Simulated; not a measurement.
**K2HS2NO6: field-gradient calculation (part 2 of 2)**

K2HS2NO6 (C2/c, 24 atoms in the cell); DFT, r2SCAN, plane-wave PAW, default files, scalar-relativistic, no spin polarisation; cutoff 500 eV, 3×3×3 k-mesh, Fermi–Dirac smearing of 0.02 eV. It belongs to a series of runs on one base structure; here: functional r2SCAN at the relaxed positions.

Geometry of the input (Å; fractional positions):
```
6.2150  -3.7290  0.0000
6.2150  3.7290  0.0000
-0.1478  0.0000  7.1735
K  0.7079  0.9827  0.6343
K  0.0173  0.2921  0.8657
K  0.2921  0.0173  0.3657
K  0.9827  0.7079  0.1343
H  0.5578  0.4422  0.7500
H  0.4422  0.5578  0.2500
S  0.2227  0.5748  0.6311
S  0.4252  0.7773  0.8689
S  0.7773  0.4252  0.3689
S  0.5748  0.2227  0.1311
N  0.4214  0.5786  0.7500
N  0.5786  0.4214  0.2500
O  0.3069  0.3538  0.5800
O  0.6462  0.6931  0.9200
O  0.6931  0.6462  0.4200
O  0.3538  0.3069  0.0800
O  0.1721  0.7165  0.4710
O  0.2835  0.8279  0.0290
O  0.8279  0.2835  0.5290
O  0.7165  0.1721  0.9710
O  0.0462  0.6511  0.7609
O  0.3489  0.9538  0.7391
O  0.9538  0.3489  0.2391
O  0.6511  0.0462  0.2609
```

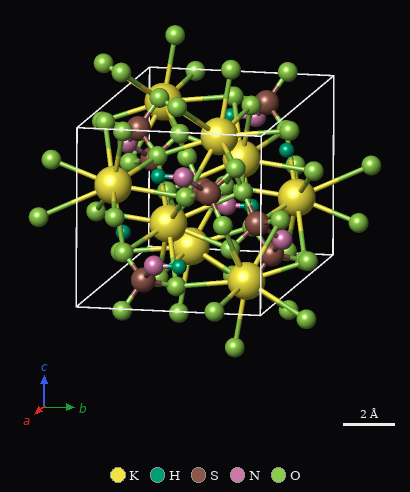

The structure as given in the input (ball-and-stick view of the cell 2 times as large as that of the calculation, set on its symmetry axes, seen slightly off an axis; bonded neighbours outside the cell are drawn too).

The program's output, continued:
```
--- PAW observables at the nuclei: V_zz in 10²¹ V/m², potentials from the cell's mean, atoms counted from 1 ---
  atom   1  K  V_zz =    -1.225288   η = 0.7588   by run symmetry: allowed   C_q = -1.7865 MHz
            electrostatic potential = -2064.308855 V   contact ρ = 34722.623773 e/Å³
  atom   2  K  V_zz =    -1.225288   η = 0.7588   by run symmetry: allowed   C_q = -1.7865 MHz
            electrostatic potential = -2064.308855 V   contact ρ = 34722.623773 e/Å³
  atom   3  K  V_zz =    -1.225288   η = 0.7588   by run symmetry: allowed   C_q = -1.7865 MHz
            electrostatic potential = -2064.308855 V   contact ρ = 34722.623773 e/Å³
  atom   4  K  V_zz =    -1.225288   η = 0.7588   by run symmetry: allowed   C_q = -1.7865 MHz
            electrostatic potential = -2064.308855 V   contact ρ = 34722.623773 e/Å³
  atom   5  H  V_zz =    +3.455612   η = 0.2452   by run symmetry: allowed   C_q = +0.2388 MHz
            electrostatic potential = -36.826468 V   contact ρ = 2.965113 e/Å³
  atom   6  H  V_zz =    +3.455612   η = 0.2452   by run symmetry: allowed   C_q = +0.2388 MHz
            electrostatic potential = -36.826468 V   contact ρ = 2.965113 e/Å³
  atom   7  S  V_zz =    +4.788179   η = 0.1827   by run symmetry: allowed   C_q = -8.0350 MHz
            electrostatic potential = -1622.764560 V   contact ρ = 19725.791132 e/Å³
  atom   8  S  V_zz =    +4.788179   η = 0.1827   by run symmetry: allowed   C_q = -8.0350 MHz
            electrostatic potential = -1622.764560 V   contact ρ = 19725.791132 e/Å³
  atom   9  S  V_zz =    +4.788179   η = 0.1827   by run symmetry: allowed   C_q = -8.0350 MHz
            electrostatic potential = -1622.764560 V   contact ρ = 19725.791132 e/Å³
  atom  10  S  V_zz =    +4.788179   η = 0.1827   by run symmetry: allowed   C_q = -8.0350 MHz
            electrostatic potential = -1622.764560 V   contact ρ = 19725.791132 e/Å³
  atom  11  N  V_zz =   -12.650122   η = 0.2591   by run symmetry: allowed   C_q = -6.2522 MHz
            electrostatic potential = -509.465208 V   contact ρ = 1407.996987 e/Å³
  atom  12  N  V_zz =   -12.650122   η = 0.2591   by run symmetry: allowed   C_q = -6.2522 MHz
            electrostatic potential = -509.465208 V   contact ρ = 1407.996987 e/Å³
  atom  13  O  V_zz =   +13.198735   η = 0.2198   by run symmetry: allowed   C_q = -8.1637 MHz
            electrostatic potential = -619.009596 V   contact ρ = 2153.656331 e/Å³
  atom  14  O  V_zz =   +13.198735   η = 0.2198   by run symmetry: allowed   C_q = -8.1637 MHz
            electrostatic potential = -619.009596 V   contact ρ = 2153.656331 e/Å³
  atom  15  O  V_zz =   +13.198735   η = 0.2198   by run symmetry: allowed   C_q = -8.1637 MHz
            electrostatic potential = -619.009596 V   contact ρ = 2153.656331 e/Å³
  atom  16  O  V_zz =   +13.198735   η = 0.2198   by run symmetry: allowed   C_q = -8.1637 MHz
            electrostatic potential = -619.009596 V   contact ρ = 2153.656331 e/Å³
  atom  17  O  V_zz =   +13.607096   η = 0.1220   by run symmetry: allowed   C_q = -8.4163 MHz
            electrostatic potential = -618.988632 V   contact ρ = 2153.384200 e/Å³
  atom  18  O  V_zz =   +13.607096   η = 0.1220   by run symmetry: allowed   C_q = -8.4163 MHz
            electrostatic potential = -618.988632 V   contact ρ = 2153.384200 e/Å³
  atom  19  O  V_zz =   +13.607096   η = 0.1220   by run symmetry: allowed   C_q = -8.4163 MHz
            electrostatic potential = -618.988632 V   contact ρ = 2153.384200 e/Å³
  atom  20  O  V_zz =   +13.607096   η = 0.1220   by run symmetry: allowed   C_q = -8.4163 MHz
            electrostatic potential = -618.988632 V   contact ρ = 2153.384200 e/Å³
  atom  21  O  V_zz =   +13.307079   η = 0.1792   by run symmetry: allowed   C_q = -8.2307 MHz
            electrostatic potential = -619.075070 V   contact ρ = 2153.419796 e/Å³
  atom  22  O  V_zz =   +13.307079   η = 0.1792   by run symmetry: allowed   C_q = -8.2307 MHz
            electrostatic potential = -619.075070 V   contact ρ = 2153.419796 e/Å³
  atom  23  O  V_zz =   +13.307079   η = 0.1792   by run symmetry: allowed   C_q = -8.2307 MHz
            electrostatic potential = -619.075070 V   contact ρ = 2153.419796 e/Å³
  atom  24  O  V_zz =   +13.307079   η = 0.1792   by run symmetry: allowed   C_q = -8.2307 MHz
            electrostatic potential = -619.075070 V   contact ρ = 2153.419796 e/Å³
--- Band table (eV; the first three rows and the last of 10) ---
  k-point 0: bands = ["-25.5371", "-25.5168", "-25.4956", "-25.4930", "-20.9751", "-20.9064", "-20.5973", "-20.5883", "-17.1400", "-17.1154", "-17.1149", "-17.0998", "-16.9909", "-16.9822", "-16.9289", "-16.9236", "-14.6051", "-14.5704", "-8.4974", "-8.4577", "-8.4472", "-8.3534", "-8.3089", "-8.3022", "-8.2700", "-8.2699", "-8.2517", "-8.2213", "-8.1935", "-8.1906", "-7.9006", "-7.8955", "-6.5007", "-6.0336", "-4.5245", "-4.4725", "-4.2719", "-4.2542", "-3.3257", "-3.0964", "-3.0058", "-2.9796", "-2.8881", "-2.8407", "-2.6406", "-2.4618", "-0.6206", "-0.4172", "-0.3218", "-0.1740", "-0.0844", "-0.0228", "-0.0121", "0.1193", "0.1617", "0.3164", "0.3880", "0.6895", "0.7691", "0.9352", "0.9576", "1.2331", "1.3292", "1.3820", "1.3908", "1.4389", "2.2297", "2.2533", "2.2847", "2.3153", "2.6012", "2.7191", "8.7622", "9.9950", "10.0437", "10.6482", "10.9254", "11.0807", "11.1869", "11.2373", "11.4836", "11.4852", "11.5445", "11.7254", "11.7914", "12.0356", "12.3444", "12.6320", "12.7533", "13.0256", "13.0366", "13.2628", "13.2984", "13.3178", "13.3574", "13.4676"]
  k-point 1: bands = ["-25.5322", "-25.5221", "-25.4947", "-25.4933", "-20.9599", "-20.9257", "-20.5952", "-20.5908", "-17.1378", "-17.1275", "-17.1084", "-17.1020", "-16.9912", "-16.9878", "-16.9163", "-16.9118", "-14.5975", "-14.5800", "-8.5505", "-8.5333", "-8.4426", "-8.3352", "-8.2864", "-8.2767", "-8.2722", "-8.2646", "-8.2507", "-8.2477", "-8.1784", "-8.1659", "-7.9371", "-7.9260", "-6.3104", "-6.0879", "-4.5204", "-4.4807", "-4.2509", "-4.2462", "-3.3232", "-3.2218", "-2.9590", "-2.9097", "-2.9054", "-2.8279", "-2.6104", "-2.5148", "-0.5481", "-0.4403", "-0.2957", "-0.2395", "-0.0289", "0.0011", "0.0073", "0.0807", "0.1796", "0.2621", "0.3699", "0.5763", "0.7712", "0.8672", "1.0026", "1.1532", "1.3609", "1.3856", "1.4172", "1.4483", "2.2058", "2.2227", "2.3259", "2.3304", "2.6514", "2.7212", "9.3142", "10.0439", "10.0549", "10.4464", "10.7085", "10.8654", "11.1458", "11.3078", "11.4721", "11.5455", "11.6631", "11.6730", "11.8829", "11.9259", "12.2350", "12.5283", "12.8349", "12.9148", "13.0259", "13.1327", "13.3202", "13.4558", "13.5575", "13.6361"]
  k-point 2: bands = ["-25.5323", "-25.5220", "-25.4945", "-25.4932", "-20.9732", "-20.9080", "-20.6024", "-20.5914", "-17.1429", "-17.1338", "-17.0914", "-17.0818", "-16.9947", "-16.9840", "-16.9263", "-16.9225", "-14.6066", "-14.5637", "-8.5846", "-8.5362", "-8.4457", "-8.3599", "-8.3460", "-8.3046", "-8.2894", "-8.2597", "-8.2555", "-8.2224", "-8.1994", "-8.1730", "-7.9147", "-7.8458", "-6.3336", "-6.0084", "-4.5170", "-4.4042", "-4.2940", "-4.2619", "-3.2784", "-3.0681", "-2.9956", "-2.9181", "-2.8829", "-2.7927", "-2.7339", "-2.5290", "-0.6163", "-0.4690", "-0.3449", "-0.2399", "-0.0990", "0.0046", "0.0367", "0.0789", "0.1775", "0.2762", "0.3602", "0.6864", "0.7525", "0.8878", "1.0697", "1.1961", "1.3059", "1.3283", "1.4027", "1.4338", "2.1369", "2.2597", "2.3081", "2.3537", "2.6014", "2.7645", "9.3908", "9.8871", "10.0619", "10.6975", "10.8225", "10.9057", "11.0621", "11.1793", "11.2525", "11.4823", "11.5671", "11.8698", "12.0232", "12.2017", "12.4259", "12.6326", "12.7567", "12.8609", "13.0176", "13.1595", "13.2648", "13.4039", "13.4633", "13.6470"]
  k-point 9: bands = ["-25.5264", "-25.5252", "-25.4970", "-25.4929", "-20.9541", "-20.9246", "-20.6073", "-20.5961", "-17.1546", "-17.1511", "-17.0791", "-17.0708", "-16.9990", "-16.9823", "-16.9132", "-16.9111", "-14.5954", "-14.5694", "-8.6879", "-8.6572", "-8.4805", "-8.4141", "-8.3099", "-8.2876", "-8.2774", "-8.2623", "-8.2429", "-8.2272", "-8.1841", "-8.1725", "-7.8426", "-7.7860", "-6.1648", "-6.0262", "-4.4753", "-4.4162", "-4.2705", "-4.2550", "-3.2900", "-3.1944", "-2.9385", "-2.9226", "-2.8785", "-2.7397", "-2.6994", "-2.6316", "-0.6477", "-0.4652", "-0.3325", "-0.2857", "-0.1153", "-0.1127", "0.0846", "0.1255", "0.1722", "0.2628", "0.4434", "0.5834", "0.7138", "0.8347", "1.1247", "1.1837", "1.3158", "1.3398", "1.3989", "1.4291", "2.1636", "2.2382", "2.3041", "2.3585", "2.6834", "2.7774", "9.8786", "10.1219", "10.3378", "10.6201", "10.6807", "10.8776", "11.0423", "11.1729", "11.2832", "11.3458", "11.5623", "11.7532", "11.8627", "12.1265", "12.3051", "12.4839", "12.6877", "12.8020", "12.9584", "13.0415", "13.1953", "13.3908", "13.5884", "13.6938"]
--- Löwdin populations: 24 sites ---
  site symbol       q [e]
     0      K      8.1835
     1      K      8.1835
     2      K      8.1835
     3      K      8.1835
     4      H      0.6652
     5      H      0.6652
     6      S      3.5517
     7      S      3.5517
     8      S      3.5517
     9      S      3.5517
    10      N      5.7989
    11      N      5.7989
    12      O      6.8048
    13      O      6.8048
    14      O      6.8048
    15      O      6.8048
    16      O      6.8238
    17      O      6.8238
    18      O      6.8238
    19      O      6.8238
    20      O      6.8312
    21      O      6.8312
    22      O      6.8312
    23      O      6.8312
  spilling = 0.015918 (of n_electrons = 144.000000)
```

Key numbers:

```tsv
quantity	value
outcome	converged
space group (tolerance 0.01 Å)	C2/c (15)
electrons treated	144
free energy	−17422.7822 eV
Fermi energy	5.801 eV
gap on the k-point mesh	5.97 eV
pressure	−2.34 GPa
field gradient V_zz (10²¹ V/m²)	K −1.23, K −1.23, K −1.23, K −1.23, H 3.46, H 3.46, S 4.79, S 4.79 (the first 8 of 24 sites)
largest force (length of the vector)	0.751 eV/Å
hardware	1 thread of Arm Neoverse N1, 24 GiB of memory available, shared host
wall time	2 min
peak memory	1.4 GiB
```
